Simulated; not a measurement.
# Run report: Gd2TeO2, single-point calculation (part 2 of 2)

Gd2TeO2 (I4/mmm, 5 atoms in the cell); DFT PBE+U+J, scalar-relativistic, plane waves, PAW, U = 5 eV, J = 0.5 eV on Gd atom 1 f; U = 5 eV, J = 0.5 eV on Gd atom 2 f, spin-polarised; cutoff 420 eV, 7×7×7 k-mesh, Gaussian smearing of 0.05 eV, collinear spins. The structure was built on a prototype by a generator; it need not be a known phase. It belongs to a series of runs on one base structure; here: natural orbitals of the symmetric run, filled by rank.

Geometry of the input (Å; fractional positions):
```
-1.9776  1.9776  6.2879
1.9776  -1.9776  6.2879
1.9776  1.9776  -6.2879
Gd 0.3420  0.3420  0.0000
Gd 0.6580  0.6580  0.0000
O  0.7500  0.2500  0.5000
O  0.2500  0.7500  0.5000
Te 0.0000  0.0000  0.0000
```

## Output, continued
```
--- Per-component energies (eV) ---
  E_band       = -234.953660
  E_kinetic    = 1342.101745
  E_local      = -5851.887616  (includes V_loc(G=0)·N_el)
  E_nonlocal   = 359.237262
  E_hartree    = 2704.080563
  E_xc         = -743.486287
  E_vxc        = -804.983341  (∫ρ·V_xc dr)
  E_hubbard    = 0.280467  (on-site DFT+U / exact-exchange correction)
  E_vhub       = -31.172808  (the Hubbard potential's part of the band-sum identity)
  E_paw        = -17875.263007  (= ΣΔE_a)
  E_vpaw       = -656.415919  (= ΣTr[D̂ρ^β])
  E_aug_tail   = 0.004717  (compensation charges beyond the density's cutoff)
  E_ewald      = -6723.574499
  E_smearing   = -0.000000  (= −TS)
  E_closure    = 0.000000  (closes the sum)
  Σ components = -26788.506656   (vs F -26788.506656, Δ=0.00e0)
--- DFT+U+J on-site energies (Liechtenstein; fll double counting; per corrected site; eV) ---
  site 0 (l=f): U=5.0000  J=0.5000  Tr N=7.0519  E_int=96.366500  E_dc=96.226266  E_U=0.140233
  site 1 (l=f): U=5.0000  J=0.5000  Tr N=7.0519  E_int=96.366500  E_dc=96.226266  E_U=0.140233
--- Specified on-site occupations, and those of the state reported ---
  electrons in the specified blocks: 13.8600 specified, 14.1039 found
  site 1 (l=f) ↓: largest change of an orbital's occupation 0.0297; electrons 6.7900 specified, 6.9945 found; spectral distance 0.0773
  site 0 (l=f) ↑: largest change of an orbital's occupation 0.0297; electrons 6.7900 specified, 6.9945 found; spectral distance 0.0773
  site 1 (l=f) ↑: largest change of an orbital's occupation 0.0152; electrons 0.1400 specified, 0.0574 found; spectral distance 0.0323
  site 0 (l=f) ↓: largest change of an orbital's occupation 0.0152; electrons 0.1400 specified, 0.0574 found; spectral distance 0.0323
--- Forces (eV/Å), atoms counted from 1 ---
  atom   1  Gd    -0.00000000    -0.00000000    -0.51771166
  atom   2  Gd     0.00000000     0.00000000     0.51771167
  atom   3  O      0.00000000     0.00000000     0.00000000
  atom   4  O     -0.00000000    -0.00000000     0.00000000
  atom   5  Te    -0.00000000     0.00000000    -0.00000002
  max |Σ_I F_I| component: 1.74e-8 eV/Å
--- Stress (GPa, compression-positive) ---
        1.037503      -0.000000       0.000000
       -0.000000       1.037503      -0.000000
        0.000000      -0.000000       1.054346
  P = ⅓ Tr σ = 1.0431 GPa (10.431 kbar)
--- Band table (eV; the first three rows and the last of 80) ---
  k-point 0 ↑: bands = ["-32.4201", "-29.3505", "-23.4757", "-23.4741", "-23.4619", "-23.4619", "-23.4522", "-10.2696", "-9.7706", "-9.7706", "-8.1097", "-7.5476", "-7.5476", "-5.3817", "-4.8143", "1.5942", "5.6768", "5.6768", "5.6824", "5.7300", "5.7300", "5.7359", "5.7682", "6.9170", "7.8404", "7.8404", "8.0443", "9.6562", "9.6562", "11.2311", "11.9338", "11.9338", "14.1696", "15.1242", "15.3717", "15.4024", "15.5046", "15.5046", "15.5583", "15.5583", "15.8408", "16.1991", "16.2725", "17.0231", "17.0588", "17.6857", "18.1647"]
  k-point 1 ↑: bands = ["-32.4168", "-29.3459", "-23.4761", "-23.4727", "-23.4621", "-23.4621", "-23.4517", "-10.2693", "-9.8849", "-9.8289", "-8.0930", "-7.7449", "-7.6343", "-5.0578", "-4.6421", "1.7263", "5.6490", "5.6580", "5.7031", "5.7104", "5.7267", "5.7369", "5.7627", "7.3262", "7.8085", "8.0695", "8.1639", "9.2841", "9.7541", "10.8519", "11.1007", "11.2613", "14.7502", "15.2660", "15.3766", "15.3978", "15.4995", "15.5065", "15.5581", "15.5883", "16.1753", "16.4324", "16.7618", "16.9450", "17.3155", "17.5009", "17.6808"]
  k-point 2 ↑: bands = ["-32.4093", "-29.3356", "-23.4771", "-23.4696", "-23.4626", "-23.4625", "-23.4506", "-10.2990", "-10.1366", "-9.9059", "-8.1242", "-8.0395", "-7.7291", "-4.4913", "-4.3247", "2.0890", "5.6285", "5.6355", "5.6721", "5.7043", "5.7049", "5.7473", "5.7621", "7.6423", "8.3604", "8.3854", "8.4344", "8.7945", "9.7519", "9.7752", "10.3466", "10.7500", "14.1993", "15.2885", "15.3478", "15.4588", "15.4972", "15.5013", "15.5618", "15.5802", "16.1620", "16.5628", "16.7868", "17.0629", "17.3822", "18.1332", "18.8360"]
  k-point 39 ↓: bands = ["-32.4184", "-29.3483", "-23.4759", "-23.4734", "-23.4621", "-23.4619", "-23.4519", "-10.2469", "-9.8638", "-9.7670", "-8.1563", "-7.6929", "-7.5433", "-5.2163", "-4.6797", "1.6036", "5.6473", "5.6783", "5.6817", "5.7175", "5.7241", "5.7444", "5.7624", "7.7991", "7.8459", "7.9252", "8.1434", "9.2608", "9.6151", "10.3615", "10.7482", "11.7578", "14.4162", "15.1336", "15.3926", "15.4896", "15.5063", "15.5446", "15.5797", "15.5858", "15.9732", "16.0550", "17.0469", "17.3878", "17.4615", "17.6925", "18.2233"]
Occupation matrices written to [file]
--- Löwdin populations: 5 sites ---
  site symbol       q [e]    m [muB]
     0     Gd     17.1668     7.0451
     1     Gd     17.1668    -7.0451
     2      O      6.5867     0.0000
     3      O      6.5867     0.0000
     4     Te     16.3810     0.0000
  spilling = 0.001748 (of n_electrons = 64.000000)
--- Occupation matrices: 2 shells (run DFT+U table (all-electron-ortho-atomic); ε = 1.49e-4) ---
  Gd0 f_4F: site group C4v (4mm)
  Gd0 f_4F up     Tr n = 6.9945  λ = 0.998 0.999 0.999 0.999 1.000 1.000 1.000  [z(x2-y2) 1.00 B1(1.00) | z3 1.00 A1(1.00) | 2× x(x2-3y2) 0.40 E(1.00) | 3× xyz 0.33 E(0.67)]
  Gd0 f_4F dn     Tr n = 0.0574  λ = 0.005 0.005 0.006 0.009 0.009 0.009 0.014  [2× xz2 0.46 E(1.00) | z3 1.00 A1(1.00) | xyz 1.00 B2(1.00) | 2× x(x2-3y2) 0.46 E(1.00) | z(x2-y2) 1.00 B1(1.00)]
  specified occupation → Gd0 f_4F up: matrix, ‖Δ‖_F = 0.0773, Tr Δ = -0.2045, displaced = 0.1023, d_λ = 0.0773; orbital distance = 0.0000
  specified occupation → Gd0 f_4F dn: matrix, ‖Δ‖_F = 0.0323, Tr Δ = +0.0826, displaced = 0.0413, d_λ = 0.0323; orbital distance = 0.0000
  Gd1 f_4F: site group C4v (4mm)
  Gd1 f_4F up     Tr n = 0.0574  λ = 0.005 0.005 0.006 0.009 0.009 0.009 0.014  [2× xz2 0.46 E(1.00) | z3 1.00 A1(1.00) | xyz 1.00 B2(1.00) | 2× x(x2-3y2) 0.46 E(1.00) | z(x2-y2) 1.00 B1(1.00)]
  Gd1 f_4F dn     Tr n = 6.9945  λ = 0.998 0.999 0.999 0.999 1.000 1.000 1.000  [z(x2-y2) 1.00 B1(1.00) | z3 1.00 A1(1.00) | 2× x(x2-3y2) 0.40 E(1.00) | 3× xyz 0.33 E(0.67)]
  specified occupation → Gd1 f_4F up: matrix, ‖Δ‖_F = 0.0323, Tr Δ = +0.0826, displaced = 0.0413, d_λ = 0.0323; orbital distance = 0.0000
  specified occupation → Gd1 f_4F dn: matrix, ‖Δ‖_F = 0.0773, Tr Δ = -0.2045, displaced = 0.1023, d_λ = 0.0773; orbital distance = 0.0000
  Tr n, λ and their labels are of the run-group-symmetrised matrices; stabiliser: 16 of 32 elements of G0×{1,Θ} (closed), max defect 1.1e-9 at τ = 3.2e-5
```

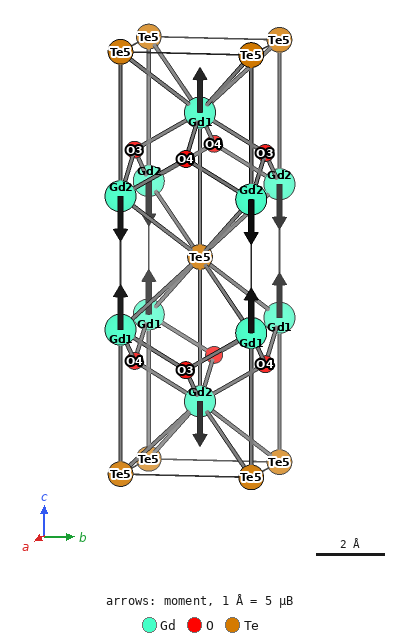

**Figure 1.** Magnetic moments of the sites as black arrows (ball-and-stick view of the cell 2 times as large as that of the calculation, set on its symmetry axes, seen slightly off an axis; atoms are numbered from 1 in the order of the input); small moments hardly show. The run is collinear, so the axis drawn is arbitrary. Site moments: Gd1 (6.85 μB); Gd2 (−6.85 μB). They are counted near the atoms and needn't add up to the moment of the cell.

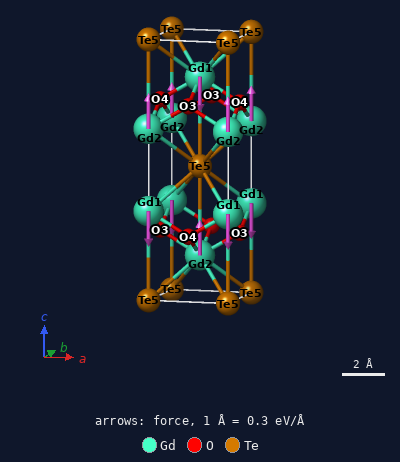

**Figure 2.** Forces on the atoms as pink arrows (ball-and-stick view of the cell 2 times as large as that of the calculation, set on its symmetry axes, seen slightly off an axis; atoms are numbered from 1 in the order of the input). The largest act on Gd1, Gd2 (0.52 eV/Å). The geometry is not a stationary point of this energy.

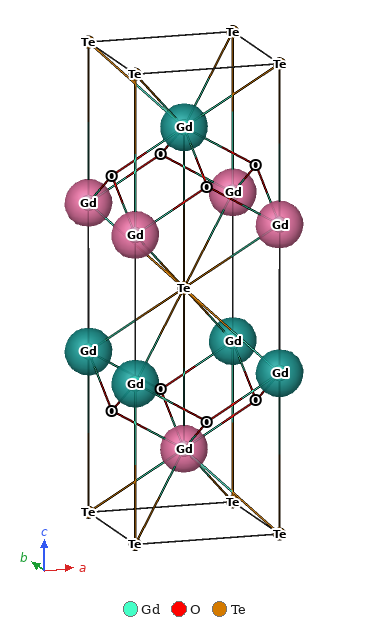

**Figure 3.** Isosurfaces of the magnetisation density (up minus down) at +2 (teal) and −2 e/Å³ (pink), seen slightly off an axis. Sticks mark near contacts. The outline is the cell set on symmetry axes of the magnetic structure. The cell of the calculation (5 atoms) carries 0.0 μB net. Core electrons are frozen (PAW), so the fields are smoothed inside the atomic spheres.

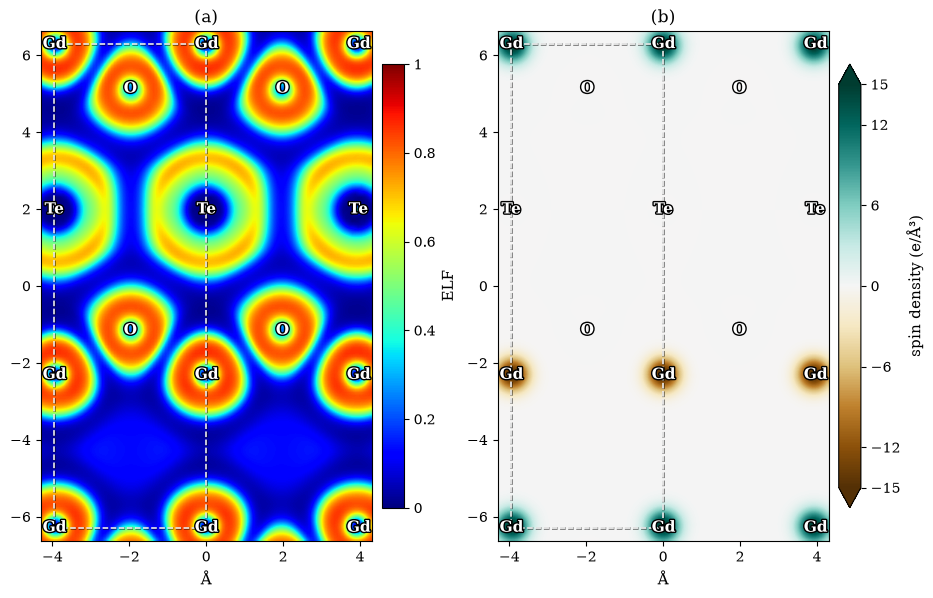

**Figure 4.** (a) ELF; (b) spin density on the (010) plane of the conventional cell of the magnetic structure. Atoms in the plane: Gd, O and Te. Gd–O (2.29 Å): the ELF peaks at about 0.85 in the valence shell of O, 0.6 Å from its nucleus, and drops to about 0.15 between the two atoms. The strong features right at Gd lie inside the PAW spheres (semicore, d or f shells) and say nothing about bonding. The cell of the calculation (5 atoms) carries 0.0 μB net.

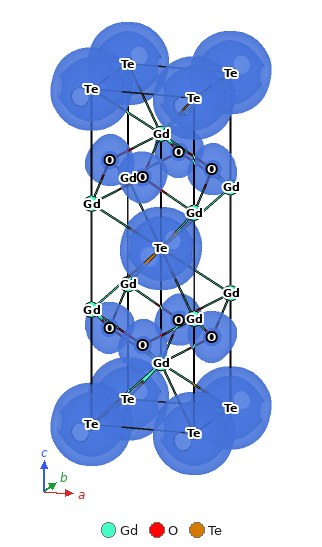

**Figure 5.** Isosurface of the ELF at 0.65 (blue), seen slightly off an axis. Core shells and regions of very low density are left out. Sticks mark near contacts. The outline is the cell set on symmetry axes of the magnetic structure. Profiles from the grid: Gd–O (2.29 Å): the ELF peaks at about 0.85 in the valence shell of O, 0.6 Å from its nucleus, and drops to about 0.15 between the two atoms.

The run behind this (5 atoms in its input) took 36 s of wall time on 4 threads of Arm Neoverse V1, with a peak memory of 0.72 GiB. The command was `dft run input.yaml --threads 4 --pin off --max-ram 6144MiB --backend cpu --events-out ev --progress --plain --runs-dir out`. The host was shared, so the time is rough. The program was a development build.
